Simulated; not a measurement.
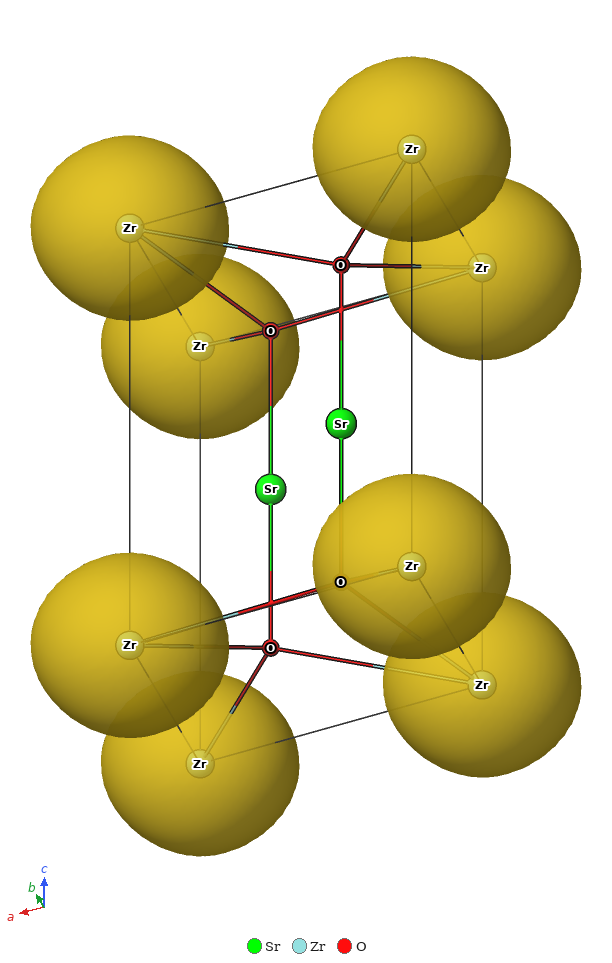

Figure 1: Sr₂ZrO₄. Isosurface of the spin density at +0.03 e/Å³ (yellow), seen at an oblique angle. Sticks mark near contacts.

Space group P6/mmm; a structure generated by program, which may or may not match a known phase; spin-polarised.

Computed with an electronic-structure code, DFT PBE, scalar-relativistic, plane waves, PAW.

Describe the spin distribution.

Answer. The spin density sits on Zr: +0.7 μB in one cell of 7 atoms: parallel moments, as they must be, since the calculation's own cell holds one magnetic site. The cell of the calculation (7 atoms) carries 1.0 μB of net spin moment.

Time and hardware: a run of the PBE cell relaxation behind this (7 atoms in its input) took 7.4 min of wall time on one thread of Arm Neoverse V1, with a peak memory of 0.75 GiB. The host was shared, and the program was a development build.
